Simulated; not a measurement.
# Geometry relaxation of BN (part 1 of 3)

- system: BN (P6₃/mmc, 4 atoms in the cell)
- method: DFT, PBEsol, plane waves, PAW, no spin polarisation

The structure was built on a prototype by a generator.

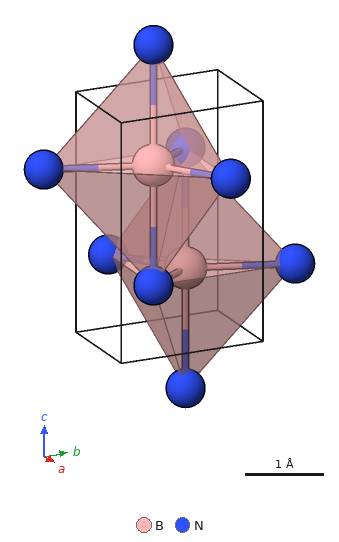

**Figure 1.** The input geometry (polyhedral view of the cell of the calculation, seen slightly off an axis; polyhedra are completed across the faces of the cell).

### Key numbers

| quantity | value |
| --- | --- |
| outcome | converged |
| space group (tolerance 0.01 Å) | P6₃/mmc (194) |
| electrons treated | 16 |
| free energy | −1067.5588 eV |
| Fermi energy | 6.280 eV |
| gap on the k-point mesh | 4.38 eV |
| pressure | 0.01 GPa |
| final volume | 38.15 Å³ |
| largest force (length of the vector) at the end | under 0.001 eV/Å |
| final cell | a = 2.504 Å, b = 2.504 Å, c = 7.023 Å, α = 90.00°, β = 90.00°, γ = 120.00° |
| hardware | 2 threads of Arm Neoverse V1, 24 GiB of memory available, shared host |
| wall time | 31 s (CPU time 57 s) |
| peak memory | 0.31 GiB |

### Input
```yaml
crystal:
  lattice:
    - [2.5265182643, 0.0, 0.0]
    - [-1.2632591321, 2.188029, 0.0]
    - [0.0, 0.0, 3.15798]
  atoms:
    - { symbol: B, position: [0.3333333333, 0.6666666667, 0.25] }
    - { symbol: B, position: [0.6666666667, 0.3333333333, 0.75] }
    - { symbol: "N", position: [0.6666666667, 0.3333333333, 0.25] }
    - { symbol: "N", position: [0.3333333333, 0.6666666667, 0.75] }
kpoints:
  mp_grid: { grid: [9, 9, 6] }
hamiltonian:
  xc: pbesol
scf:
  occupations: { method: fermi_dirac, width: 0.03 }
relax:
  f_tol: 0.01
  cell: {}
  max_steps: 120
output:
  write_density: true
  write_potential: true
  elf: true
  volumetric_format: npy
```

Launch command:
```bash
dft run input.yaml --threads 2 --pin off --max-ram 2211MiB --backend cpu --events-out ev --progress --plain --runs-dir out
```

### The program's output
```
Engine: dft, aarch64-unknown-linux-gnu
Pseudopotentials: kind: paw
Pseudopotential: B, paw, valence charge 3, recommended cutoff 420 eV (normal), B.paw
Pseudopotential: N, paw, valence charge 5, recommended cutoff 420 eV (normal), N.paw
Functional definition: PBEsol
  exchange = pbesol_x
  correlation = pbesol_c
Crystal: 4 atoms, lattice volume = 17.458 Å³
Basis set: ecut = 420 eV, 341 PW (Γ), exchange–correlation on 36×36×48 points (8 copies of the dense FFT grid, shifted against one another)
Bands: 12, of which v1, the nominal top of the filled ones, is band 8 counted from 1 (7 counted from 0)
Symmetry: 24 space group operations
Space group: P63/mmc (ITA 194), of the structure as read, at distance tolerance 2.6e-5 Å
k-points: 48 of 486
Non-local potential: B, projectors of the file, l = 0: 2, l = 1: 2, l = 2: 1
Non-local potential: N, projectors of the file, l = 0: 2, l = 1: 2, l = 2: 1
PAW form: soft (Blöchl's): semilocal exchange-correlation on the pseudo side does not see the compensation charge
PAW frozen core: B, regenerated for the run's functional, and the local potential with it (the file was generated under x = pbe(κ = 0.804, μ = 0.2195149727645171), c = pbe(β = 0.06672455060314922))
PAW frozen core: N, regenerated for the run's functional, and the local potential with it (the file was generated under x = pbe(κ = 0.804, μ = 0.2195149727645171), c = pbe(β = 0.06672455060314922))
PAW one-centre angular grid: B, 110 points (default); XC on 64 Gauss nodes
PAW one-centre angular grid: N, 110 points (default); XC on 64 Gauss nodes
Initial density: superposition of atomic densities (neutral atoms: chi_scale 0, normalization atom), corrected by the library's trained network
Initial wavefunctions: pseudopotential atomic-orbital guess
Functional: x = pbesol(κ = 0.804, μ = 0.12345679012345678), c = pbesol(β = 0.046)
SCF iter   1: F=—  HF=-1059.905087 eV  |F-HF|=—  |Δ(HF+E_count)|=         —  Δρ=2.42e-2  dr2=5.63e-2  ethr=1.77e-3  ⟨swp⟩=5.8  Hψ=3415  notcnv=0
preconditioner: auto → none  [insulator: Δε(μ)=2.554 eV  Ē_g=19.760 eV  σ=0.030 eV  W_gap=1.00  n_scr=2 (ndim 8)  ℏωp=35.5 eV  f_vac=0.000  D(μ)=0.00/eV (n_scr^D=0)  ε∞_Penn≈4.2]
SCF iter   2: F=—  HF=-1059.888117 eV  |F-HF|=—  |Δ(HF+E_count)|=   1.70e-2  Δρ=7.53e-3  dr2=2.68e-3  ethr=3.52e-4  ⟨swp⟩=2.8  Hψ=1419  notcnv=0
SCF iter   3: F=—  HF=-1059.887962 eV  |F-HF|=—  |Δ(HF+E_count)|=   1.55e-4  Δρ=3.29e-3  dr2=5.03e-4  ethr=1.68e-5  ⟨swp⟩=2.1  Hψ=939  notcnv=0
SCF iter   4: F=—  HF=-1059.888037 eV  |F-HF|=—  |Δ(HF+E_count)|=   7.53e-5  Δρ=1.56e-4  dr2=1.56e-6  ethr=3.14e-6  ⟨swp⟩=2.0  Hψ=947  notcnv=0
SCF iter   5: F=—  HF=-1059.888041 eV  |F-HF|=—  |Δ(HF+E_count)|=   3.81e-6  Δρ=1.02e-5  dr2=6.41e-9  ethr=9.77e-9  ⟨swp⟩=2.4  Hψ=963  notcnv=0
SCF iter   6: F=-1059.888041 eV  HF=-1059.888041 eV  |F-HF|=4.09e-11  |Δ(HF+E_count)|=   4.66e-9  Δρ=1.18e-6  dr2=5.20e-11  ethr=4.01e-11  ⟨swp⟩=5.0  Hψ=3048  notcnv=0
SCF 1 converged in 6 iterations: F = -1059.888041 eV  dr2 = 5.20e-11
  greatest PAW one-centre occupation: 0.825 electrons in one spin orbital (limit 2), on the N atom at site 3 (counted from 0), in its partial waves of l = 0
relax step   1: F+E_penalty+E_count = -1059.88804075 eV  Δ(F+E_penalty+E_count) = +0.000e0 eV  max|allowed force component| = 6.754e-16 eV/Å  Δτ_max = 0.0000 Å  P = +203.100 GPa  Ω = 17.458 Å³  (6 SCF iters, dr2 threshold 1.00e-7 eV, accepted)
Crystal: 4 atoms, lattice volume = 19.039 Å³
Basis set: ecut = 420 eV, 377 PW (Γ), exchange–correlation on 36×36×48 points (8 copies of the dense FFT grid, shifted against one another)
Initial density: handed on by an earlier stage of this run
Initial wavefunctions: those handed on with the density
iter 1 solved again at ethr=9.91e-4 eV; its pass at ethr=3.10e-3 eV (dr2=1.59e-1 eV) is discarded
SCF iter   1: F=—  HF=-1061.897778 eV  |F-HF|=—  |Δ(HF+E_count)|=         —  Δρ=3.24e-2  dr2=1.59e-1  ethr=9.91e-4  ⟨swp⟩=1.0  Hψ=4541  notcnv=0
preconditioner: auto → none  [insulator: Δε(μ)=2.047 eV  Ē_g=18.550 eV  σ=0.030 eV  W_gap=1.00  n_scr=2 (ndim 8)  ℏωp=34.0 eV  f_vac=0.000  D(μ)=0.00/eV (n_scr^D=0)  ε∞_Penn≈4.4]
SCF iter   2: F=—  HF=-1061.847354 eV  |F-HF|=—  |Δ(HF+E_count)|=   5.04e-2  Δρ=8.27e-3  dr2=8.62e-3  ethr=9.91e-4  ⟨swp⟩=2.0  Hψ=1105  notcnv=0
SCF iter   3: F=—  HF=-1061.845582 eV  |F-HF|=—  |Δ(HF+E_count)|=   1.77e-3  Δρ=3.11e-3  dr2=1.24e-3  ethr=5.39e-5  ⟨swp⟩=2.4  Hψ=1035  notcnv=0
SCF iter   4: F=—  HF=-1061.845506 eV  |F-HF|=—  |Δ(HF+E_count)|=   7.62e-5  Δρ=3.90e-4  dr2=1.00e-5  ethr=7.74e-6  ⟨swp⟩=2.2  Hψ=953  notcnv=0
SCF iter   5: F=—  HF=-1061.845523 eV  |F-HF|=—  |Δ(HF+E_count)|=   1.71e-5  Δρ=3.74e-5  dr2=1.87e-7  ethr=2.50e-9  ⟨swp⟩=6.6  Hψ=3611  notcnv=0
SCF iter   6: F=-1061.845523 eV  HF=-1061.845523 eV  |F-HF|=2.51e-10  |Δ(HF+E_count)|=   5.75e-8  Δρ=2.30e-6  dr2=5.04e-10  ethr=1.17e-9  ⟨swp⟩=5.9  Hψ=3430  notcnv=0
SCF 2 converged in 6 iterations: F = -1061.845523 eV  dr2 = 5.04e-10
  greatest PAW one-centre occupation: 0.813 electrons in one spin orbital (limit 2), on the N atom at site 3 (counted from 0), in its partial waves of l = 0
relax step   2: F+E_penalty+E_count = -1061.84552265 eV  Δ(F+E_penalty+E_count) = -1.957e0 eV  max|allowed force component| = 6.476e-16 eV/Å  Δτ_max = 0.0000 Å  P = +123.344 GPa  Ω = 19.039 Å³  energy of the carried Pulay correction = -1.057e-2 eV  (6 SCF iters, dr2 threshold 4.00e-7 eV, accepted)
[... from here on the SCF iterations and repeated set-up lines of each step are left out, up to the last step ...]
SCF 3 converged in 6 iterations: F = -1063.024153 eV  dr2 = 7.99e-9
relax step   3: F+E_penalty+E_count = -1063.02415255 eV  Δ(F+E_penalty+E_count) = -1.179e0 eV  max|allowed force component| = 1.008e-15 eV/Å  Δτ_max = 0.0000 Å  P = +73.611 GPa  Ω = 20.376 Å³  energy of the carried Pulay correction = -1.895e-2 eV  (6 SCF iters, dr2 threshold 4.00e-7 eV, accepted)
SCF 4 converged in 6 iterations: F = -1063.800614 eV  dr2 = 6.57e-8
relax step   4: F+E_penalty+E_count = -1063.80061412 eV  Δ(F+E_penalty+E_count) = -7.765e-1 eV  max|allowed force component| = 2.776e-16 eV/Å  Δτ_max = 0.0000 Å  P = +40.502 GPa  Ω = 21.532 Å³  energy of the carried Pulay correction = -2.589e-2 eV  (6 SCF iters, dr2 threshold 4.00e-7 eV, accepted)
SCF 5 converged in 6 iterations: F = -1064.309671 eV  dr2 = 2.54e-10
relax step   5: F+E_penalty+E_count = -1064.30967100 eV  Δ(F+E_penalty+E_count) = -5.091e-1 eV  max|allowed force component| = 4.626e-16 eV/Å  Δτ_max = 0.0000 Å  P = +41.315 GPa  Ω = 21.631 Å³  energy of the carried Pulay correction = -2.709e-2 eV  (6 SCF iters, dr2 threshold 4.00e-7 eV, accepted)
SCF 6 converged in 6 iterations: F = -1064.722543 eV  dr2 = 1.30e-11
relax step   6: F+E_penalty+E_count = -1064.72254280 eV  Δ(F+E_penalty+E_count) = -4.129e-1 eV  max|allowed force component| = 9.622e-16 eV/Å  Δτ_max = 0.0000 Å  P = +24.577 GPa  Ω = 22.449 Å³  energy of the carried Pulay correction = -3.196e-2 eV  (6 SCF iters, dr2 threshold 4.00e-7 eV, accepted)
SCF 7 converged in 6 iterations: F = -1065.010441 eV  dr2 = 6.45e-12
relax step   7: F+E_penalty+E_count = -1065.01044140 eV  Δ(F+E_penalty+E_count) = -2.879e-1 eV  max|allowed force component| = 4.996e-16 eV/Å  Δτ_max = 0.0000 Å  P = +17.948 GPa  Ω = 22.966 Å³  energy of the carried Pulay correction = -3.523e-2 eV  (6 SCF iters, dr2 threshold 4.00e-7 eV, accepted)
SCF 8 converged in 6 iterations: F = -1065.186782 eV  dr2 = 3.07e-11
relax step   8: F+E_penalty+E_count = -1065.18678237 eV  Δ(F+E_penalty+E_count) = -1.763e-1 eV  max|allowed force component| = 7.216e-16 eV/Å  Δτ_max = 0.0000 Å  P = +8.190 GPa  Ω = 23.649 Å³  energy of the carried Pulay correction = -3.923e-2 eV  (6 SCF iters, dr2 threshold 4.00e-7 eV, accepted)
SCF 9 converged in 6 iterations: F = -1065.253516 eV  dr2 = 2.35e-11
relax step   9: F+E_penalty+E_count = -1065.25351591 eV  Δ(F+E_penalty+E_count) = -6.673e-2 eV  max|allowed force component| = 5.089e-16 eV/Å  Δτ_max = 0.0000 Å  P = +0.913 GPa  Ω = 24.277 Å³  energy of the carried Pulay correction = -4.290e-2 eV  (6 SCF iters, dr2 threshold 4.00e-7 eV, accepted)
SCF 10 converged in 6 iterations: F = -1065.253771 eV  dr2 = 1.26e-13
relax step  10: F+E_penalty+E_count = -1065.25377095 eV  Δ(F+E_penalty+E_count) = -2.550e-4 eV  max|allowed force component| = 4.094e-16 eV/Å  Δτ_max = 0.0000 Å  P = -0.052 GPa  Ω = 24.354 Å³  energy of the carried Pulay correction = -4.334e-2 eV  (6 SCF iters, dr2 threshold 4.00e-7 eV, accepted)
SCF 11 converged in 7 iterations: F = -1065.253777 eV  dr2 = 7.67e-16
relax step  11: F+E_penalty+E_count = -1065.25377699 eV  Δ(F+E_penalty+E_count) = -6.045e-6 eV  max|allowed force component| = 3.354e-16 eV/Å  Δτ_max = 0.0000 Å  P = -0.015 GPa  Ω = 24.353 Å³  energy of the carried Pulay correction = -4.333e-2 eV  (7 SCF iters, accepted)
SCF 12 converged in 6 iterations: F = -1066.199504 eV  dr2 = 8.79e-12
relax step  12: F+E_penalty+E_count = -1066.19950365 eV  Δ(F+E_penalty+E_count) = -9.457e-1 eV  max|allowed force component| = 2.961e-16 eV/Å  Δτ_max = 0.0000 Å  P = +23.904 GPa  Ω = 24.353 Å³  stress off target by 5.66e1 GPa  SCF on the basis re-selected at this cell (its energy is not comparable with the rows above)  (6 SCF iters)
SCF 13 converged in 6 iterations: F = -1066.469550 eV  dr2 = 8.41e-12
relax step  13: F+E_penalty+E_count = -1066.46954997 eV  Δ(F+E_penalty+E_count) = -2.700e-1 eV  max|allowed force component| = 2.220e-16 eV/Å  Δτ_max = 0.0000 Å  P = +19.539 GPa  Ω = 25.114 Å³  energy of the carried Pulay correction = -5.552e-3 eV  (6 SCF iters, dr2 threshold 4.00e-7 eV, accepted)
SCF 14 converged in 6 iterations: F = -1066.685448 eV  dr2 = 6.41e-12
relax step  14: F+E_penalty+E_count = -1066.68544824 eV  Δ(F+E_penalty+E_count) = -2.159e-1 eV  max|allowed force component| = 5.401e-16 eV/Å  Δτ_max = 0.0000 Å  P = +13.424 GPa  Ω = 26.000 Å³  energy of the carried Pulay correction = -1.331e-2 eV  (6 SCF iters, dr2 threshold 4.00e-7 eV, accepted)
SCF 15 converged in 6 iterations: F = -1066.852712 eV  dr2 = 4.86e-12
relax step  15: F+E_penalty+E_count = -1066.85271150 eV  Δ(F+E_penalty+E_count) = -1.673e-1 eV  max|allowed force component| = 3.123e-16 eV/Å  Δτ_max = 0.0000 Å  P = +10.022 GPa  Ω = 26.790 Å³  energy of the carried Pulay correction = -2.193e-2 eV  (6 SCF iters, dr2 threshold 4.00e-7 eV, accepted)
SCF 16 converged in 6 iterations: F = -1066.976719 eV  dr2 = 3.63e-12
relax step  16: F+E_penalty+E_count = -1066.97671857 eV  Δ(F+E_penalty+E_count) = -1.240e-1 eV  max|allowed force component| = 5.181e-16 eV/Å  Δτ_max = 0.0000 Å  P = +7.301 GPa  Ω = 27.564 Å³  energy of the carried Pulay correction = -3.201e-2 eV  (6 SCF iters, dr2 threshold 4.00e-7 eV, accepted)
SCF 17 converged in 6 iterations: F = -1067.060870 eV  dr2 = 4.77e-12
relax step  17: F+E_penalty+E_count = -1067.06086952 eV  Δ(F+E_penalty+E_count) = -8.415e-2 eV  max|allowed force component| = 1.292e-16 eV/Å  Δτ_max = 0.0000 Å  P = +4.440 GPa  Ω = 28.361 Å³  energy of the carried Pulay correction = -4.255e-2 eV  (6 SCF iters, dr2 threshold 4.00e-7 eV, accepted)
SCF 18 converged in 6 iterations: F = -1067.102181 eV  dr2 = 5.43e-12
relax step  18: F+E_penalty+E_count = -1067.10218122 eV  Δ(F+E_penalty+E_count) = -4.131e-2 eV  max|allowed force component| = 4.441e-16 eV/Å  Δτ_max = 0.0000 Å  P = +2.002 GPa  Ω = 29.128 Å³  energy of the carried Pulay correction = -5.231e-2 eV  (6 SCF iters, dr2 threshold 4.00e-7 eV, accepted)
SCF 19 converged in 6 iterations: F = -1067.106873 eV  dr2 = 5.02e-12
relax step  19: F+E_penalty+E_count = -1067.10687334 eV  Δ(F+E_penalty+E_count) = -4.692e-3 eV  max|allowed force component| = 1.110e-16 eV/Å  Δτ_max = 0.0000 Å  P = +0.208 GPa  Ω = 29.715 Å³  energy of the carried Pulay correction = -5.953e-2 eV  (6 SCF iters, dr2 threshold 4.00e-7 eV, accepted)
SCF 20 converged in 6 iterations: F = -1067.106739 eV  dr2 = 2.19e-15
relax step  20: F+E_penalty+E_count = -1067.10673938 eV  Δ(F+E_penalty+E_count) = +1.340e-4 eV  max|allowed force component| = 5.927e-16 eV/Å  Δτ_max = 0.0000 Å  P = +0.068 GPa  Ω = 29.728 Å³  energy of the carried Pulay correction = -5.968e-2 eV  (6 SCF iters, dr2 threshold 1.95e-7 eV, accepted)
SCF 21 converged in 6 iterations: F = -1067.106692 eV  dr2 = 3.86e-14
relax step  21: F+E_penalty+E_count = -1067.10669179 eV  Δ(F+E_penalty+E_count) = +4.759e-5 eV  max|allowed force component| = 5.921e-16 eV/Å  Δτ_max = 0.0000 Å  P = +0.000 GPa  Ω = 29.732 Å³  energy of the carried Pulay correction = -5.973e-2 eV  (6 SCF iters, accepted)
SCF 22 converged in 6 iterations: F = -1067.331447 eV  dr2 = 3.93e-12
relax step  22: F+E_penalty+E_count = -1067.33144727 eV  Δ(F+E_penalty+E_count) = -2.248e-1 eV  max|allowed force component| = 4.267e-16 eV/Å  Δτ_max = 0.0000 Å  P = +5.450 GPa  Ω = 29.732 Å³  stress off target by 1.40e1 GPa  SCF on the basis re-selected at this cell (its energy is not comparable with the rows above)  (6 SCF iters)
SCF 23 converged in 6 iterations: F = -1067.391331 eV  dr2 = 2.29e-11
relax step  23: F+E_penalty+E_count = -1067.39133088 eV  Δ(F+E_penalty+E_count) = -5.988e-2 eV  max|allowed force component| = 4.990e-16 eV/Å  Δτ_max = 0.0000 Å  P = +4.230 GPa  Ω = 30.567 Å³  energy of the carried Pulay correction = -4.984e-3 eV  (6 SCF iters, dr2 threshold 4.00e-7 eV, accepted)
SCF 24 converged in 6 iterations: F = -1067.431340 eV  dr2 = 1.87e-11
relax step  24: F+E_penalty+E_count = -1067.43134001 eV  Δ(F+E_penalty+E_count) = -4.001e-2 eV  max|allowed force component| = 5.181e-16 eV/Å  Δτ_max = 0.0000 Å  P = +2.547 GPa  Ω = 31.435 Å³  energy of the carried Pulay correction = -1.103e-2 eV  (6 SCF iters, dr2 threshold 4.00e-7 eV, accepted)
SCF 25 converged in 6 iterations: F = -1067.454991 eV  dr2 = 2.11e-11
relax step  25: F+E_penalty+E_count = -1067.45499067 eV  Δ(F+E_penalty+E_count) = -2.365e-2 eV  max|allowed force component| = 7.055e-16 eV/Å  Δτ_max = 0.0000 Å  P = +1.537 GPa  Ω = 32.266 Å³  energy of the carried Pulay correction = -1.786e-2 eV  (6 SCF iters, dr2 threshold 4.00e-7 eV, accepted)
SCF 26 converged in 6 iterations: F = -1067.463408 eV  dr2 = 1.46e-11
```
